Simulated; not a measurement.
# Ta: a changed input and its effect

System: Ta (1 atom in the cell).
Method of run A: DFT, PBE, PAW with the program's default frozen-core files, scalar-relativistic, no spin polarisation.

Its volume is 0.65 times that of the source entry. Text and figures count atoms from 1; the logs count them from 0 in places.

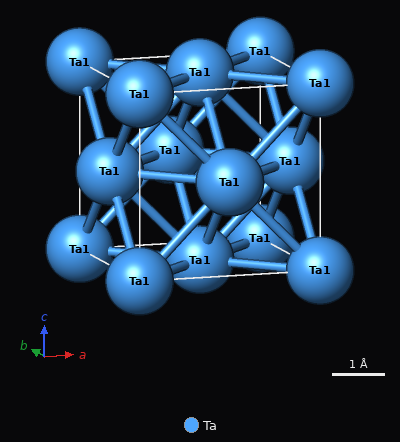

Fig. 1: The input geometry (ball-and-stick view of the cell 4 times as large as that of the calculation, set on its symmetry axes, seen slightly off an axis; atoms are numbered from 1 in the order of the input).

**Input, run A**
```yaml
crystal:
  lattice:
    - [0.0, 1.8297452446, 1.8297452446]
    - [1.8297452446, 0.0, 1.8297452446]
    - [1.8297452446, 1.8297452446, 0.0]
  atoms:
    - { symbol: Ta, position: [0.0, 0.0, 0.0] }
kpoints:
  mp_grid: { grid: [16, 16, 16] }
scf:
  occupations: { method: fermi_dirac, width: 0.1 }
hamiltonian:
  xc: pbe
  pseudopotentials: { kind: paw }
output:
  forces: true
  stress: true
  eigenvalues: true
  populations: true
```

Command:
```bash
dft run input.yaml --threads 1 --pin off --max-ram 2048MiB --backend cpu --events-out ev --progress --plain --runs-dir out
```

Hardware: 1 thread of Intel Xeon (Granite Rapids), 32 GiB of memory available, shared host.

**Output, shortened to warnings, some set-up lines, iterations and results (run A)**
```
Basis set: ecut = 420 eV, 259 PW (Γ), exchange–correlation on 36×36×36 points (8 copies of the dense FFT grid, shifted against one another)
Symmetry: 48 space group operations
k-points: 145 of 4096
Initial density: superposition of atomic densities (neutral atoms: chi_scale 0, normalization atom), corrected by the library's trained network
[...]
SCF iter   1: F=—  HF=-9929.428375 eV  |F-HF|=—  |Δ(HF+E_count)|=         —  Δρ=1.54e-2  dr2=2.15e-2  ethr=1.77e-3  ⟨swp⟩=5.2  Hψ=8785  notcnv=0
SCF iter   2: F=—  HF=-9929.421578 eV  |F-HF|=—  |Δ(HF+E_count)|=   6.80e-3  Δρ=6.64e-3  dr2=3.79e-3  ethr=1.65e-4  ⟨swp⟩=1.0  Hψ=2755  notcnv=0
SCF iter   3: F=—  HF=-9929.420252 eV  |F-HF|=—  |Δ(HF+E_count)|=   1.33e-3  Δρ=1.97e-4  dr2=1.76e-6  ethr=2.92e-5  ⟨swp⟩=1.7  Hψ=1753  notcnv=0
SCF iter   4: F=—  HF=-9929.420248 eV  |F-HF|=—  |Δ(HF+E_count)|=   3.14e-6  Δρ=6.32e-5  dr2=9.32e-8  ethr=1.35e-8  ⟨swp⟩=2.1  Hψ=2633  notcnv=0
SCF iter   5: F=-9929.420249 eV  HF=-9929.420249 eV  |F-HF|=5.19e-9  |Δ(HF+E_count)|=   9.62e-8  Δρ=8.76e-6  dr2=7.57e-9  ethr=7.17e-10  ⟨swp⟩=2.7  Hψ=2492  notcnv=0
SCF iter   6: F=-9929.420249 eV  HF=-9929.420249 eV  |F-HF|=9.09e-12  |Δ(HF+E_count)|=   3.47e-9  Δρ=6.77e-7  dr2=1.60e-11  ethr=5.83e-11  ⟨swp⟩=2.3  Hψ=5513  notcnv=0
SCF 1 converged in 6 iterations: F = -9929.420249 eV  dr2 = 1.60e-11
SCF converged after 6 iterations
Free energy (F): -9929.420249 eV
Harris-Foulkes:  -9929.420249 eV  (|F-HF|=9.09e-12)
Internal energy: -9929.388315 eV  (E = F + TS)
E sigma→0 (E₀):  -9929.404282 eV
Entropy (-TS):   -0.031933 eV (-31.933 meV/atom)
Fermi energy:    29.088609 eV
--- Per-component energies (eV) ---
  E_band       = 24.018542
  E_kinetic    = 385.753961
  E_local      = -320.899103  (includes V_loc(G=0)·N_el)
  E_nonlocal   = 21.321491
  E_hartree    = 133.522331
  E_xc         = -224.396832
  E_vxc        = -211.953057  (∫ρ·V_xc dr)
  E_paw        = -8400.236881  (= ΣΔE_a)
  E_vpaw       = -117.249604  (= ΣTr[D̂ρ^β])
  E_aug_tail   = 0.000147  (compensation charges beyond the density's cutoff)
  E_ewald      = -1524.453428
  E_smearing   = -0.031933  (= −TS)
  E_closure    = -0.000000  (closes the sum)
  Σ components = -9929.420249   (vs F -9929.420249, Δ=0.00e0)
--- Forces (eV/Å), atoms counted from 1 ---
  atom   1  Ta     0.00000000     0.00000000     0.00000000
  max |Σ_I F_I| component: 1.27e-31 eV/Å
--- Stress (GPa, compression-positive) ---
      174.974172      -0.000000       0.000000
       -0.000000     174.974172       0.000000
       -0.000000      -0.000000     174.974172
  P = ⅓ Tr σ = 174.9742 GPa (1749.742 kbar)
--- Löwdin populations: 1 site ---
  site symbol       q [e]
     0     Ta     12.9581
  spilling = 0.003220 (of n_electrons = 13.000000)
```

For run B the input was changed thus:
```diff
-  populations: true
+  write_density: true
+  write_potential: true
+  elf: true
+  volumetric_format: npy
+basis:
+  ecutwfc: 800
```

What does this change do to the results?

The free energy of run B is 1.4 meV per atom lower, which measures how much it depends on this numerical setting. More plane waves can only lower the energy of a fixed Hamiltonian, so the higher cutoff gives the lower value. The number of SCF iterations is the same. The plane waves at Γ go from 259 to 609.

**Output, shortened to warnings, some set-up lines, iterations and results (run B)**
```
Basis set: ecut = 800 eV, 609 PW (Γ), exchange–correlation on 48×48×48 points (8 copies of the dense FFT grid, shifted against one another)
Symmetry: 48 space group operations
k-points: 145 of 4096
Initial density: superposition of atomic densities (neutral atoms: chi_scale 0, normalization atom), corrected by the library's trained network
[...]
SCF iter   1: F=—  HF=-9929.429728 eV  |F-HF|=—  |Δ(HF+E_count)|=         —  Δρ=1.55e-2  dr2=2.15e-2  ethr=1.77e-3  ⟨swp⟩=5.6  Hψ=9016  notcnv=0
SCF iter   2: F=—  HF=-9929.422944 eV  |F-HF|=—  |Δ(HF+E_count)|=   6.78e-3  Δρ=6.66e-3  dr2=3.78e-3  ethr=1.65e-4  ⟨swp⟩=1.0  Hψ=2755  notcnv=0
SCF iter   3: F=—  HF=-9929.421611 eV  |F-HF|=—  |Δ(HF+E_count)|=   1.33e-3  Δρ=2.13e-4  dr2=2.04e-6  ethr=2.91e-5  ⟨swp⟩=1.7  Hψ=1760  notcnv=0
SCF iter   4: F=—  HF=-9929.421605 eV  |F-HF|=—  |Δ(HF+E_count)|=   5.86e-6  Δρ=7.14e-5  dr2=1.11e-7  ethr=1.57e-8  ⟨swp⟩=2.1  Hψ=2627  notcnv=0
SCF iter   5: F=-9929.421605 eV  HF=-9929.421605 eV  |F-HF|=5.92e-9  |Δ(HF+E_count)|=   1.01e-7  Δρ=9.51e-6  dr2=9.00e-9  ethr=8.58e-10  ⟨swp⟩=2.8  Hψ=2490  notcnv=0
SCF iter   6: F=-9929.421605 eV  HF=-9929.421605 eV  |F-HF|=1.46e-11  |Δ(HF+E_count)|=   4.11e-9  Δρ=7.59e-7  dr2=2.70e-11  ethr=6.92e-11  ⟨swp⟩=5.5  Hψ=8416  notcnv=0
SCF 1 converged in 6 iterations: F = -9929.421605 eV  dr2 = 2.70e-11
SCF converged after 6 iterations
Free energy (F): -9929.421605 eV
Harris-Foulkes:  -9929.421605 eV  (|F-HF|=1.46e-11)
Internal energy: -9929.389670 eV  (E = F + TS)
E sigma→0 (E₀):  -9929.405638 eV
Entropy (-TS):   -0.031935 eV (-31.935 meV/atom)
Fermi energy:    29.088431 eV
--- Per-component energies (eV) ---
  E_band       = 24.016189
  E_kinetic    = 385.750329
  E_local      = -320.894250  (includes V_loc(G=0)·N_el)
  E_nonlocal   = 21.322985
  E_hartree    = 133.520887
  E_xc         = -224.393836
  E_vxc        = -211.949465  (∫ρ·V_xc dr)
  E_paw        = -8400.242356  (= ΣΔE_a)
  E_vpaw       = -117.255249  (= ΣTr[D̂ρ^β])
  E_aug_tail   = -0.000001  (compensation charges beyond the density's cutoff)
  E_ewald      = -1524.453428
  E_smearing   = -0.031935  (= −TS)
  E_closure    = 0.000000  (closes the sum)
  Σ components = -9929.421605   (vs F -9929.421605, Δ=0.00e0)
--- Forces (eV/Å), atoms counted from 1 ---
  atom   1  Ta    -0.00000000    -0.00000000    -0.00000000
  max |Σ_I F_I| component: 2.79e-31 eV/Å
--- Stress (GPa, compression-positive) ---
      174.956633      -0.000000       0.000000
       -0.000000     174.956633      -0.000000
        0.000000       0.000000     174.956633
  P = ⅓ Tr σ = 174.9566 GPa (1749.566 kbar)
```

**The two runs side by side**

| quantity | run A | run B |
| --- | --- | --- |
| outcome | converged | converged |
| free energy per atom (eV) | −9929.4202 | −9929.4216 |
| energy per atom, smearing taken to zero (eV) | −9929.4043 | −9929.4056 |
| pressure (GPa) | 174.97 | 174.96 |
| largest force (eV/Å) | 0.000 | 0.000 |
| SCF iterations | 6 | 6 |
| irreducible k-points | 145 | 145 |
| plane waves at Γ | 259 | 609 |
| wall time (shared host) | 0.92 s | 1.7 s |

For both runs: Spin–orbit coupling is left out, which matters for Ta. The cell is under a pressure of 175 GPa at this level, so it is not at its volume of zero pressure.
